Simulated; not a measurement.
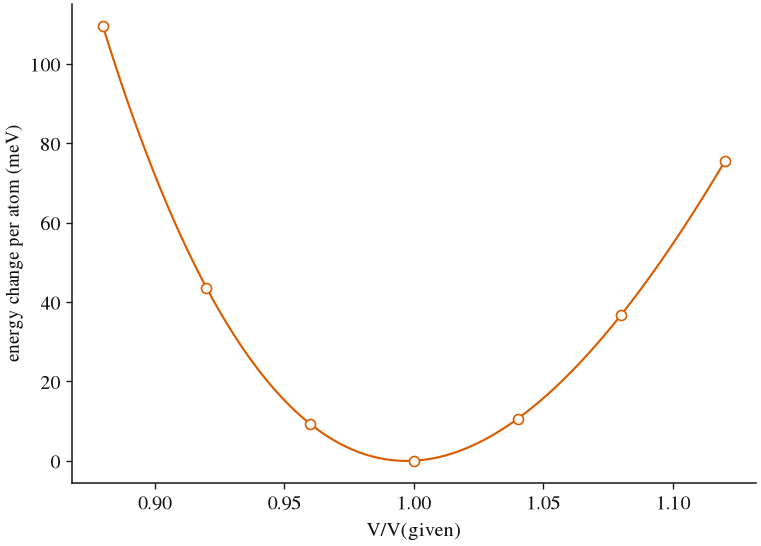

The picture above shows the energy change per atom against V/V(given).

Method: plane-wave DFT, scalar-relativistic PAW made under PBE with cores redone for the functional, no dispersion; the given relaxed cell is scaled uniformly, energy at zero smearing counts from the unscaled cell, pressure at the given Fermi-Dirac smearing is positive in compression. Level: r2SCAN, no spin polarisation.

Q: For which of these solids was it computed?
A. Ni, Pm-3m (No. 221), 12.0 Å³/atom
B. Ir, Pm-3m (No. 221), 16.6 Å³/atom
C. Al, Im-3m (No. 229), 16.2 Å³/atom

A: A, Ni: energy change per atom from 0 meV to 110 meV, V0 12.01 Å³/atom, B0 166 GPa. The others give: Al, energy change per atom from 0.00 meV to 70.02 meV, V0 16.18 Å³/atom, B0 81.5 GPa; Ir, energy change per atom from 0 meV to 245 meV, V0 16.6 Å³/atom, B0 268 GPa.

For Ni, limits of the calculation: held non-magnetic: a magnetic state may lie lower.

Timing: 21 timed runs behind this (r2SCAN equation of state) took 2 to 8.7 s of wall time each (median 5.4 s), on one thread of Intel Xeon Platinum 8259CL (Skylake/Cascade Lake). The hosts were shared, so the times are rough. The program was a development build.
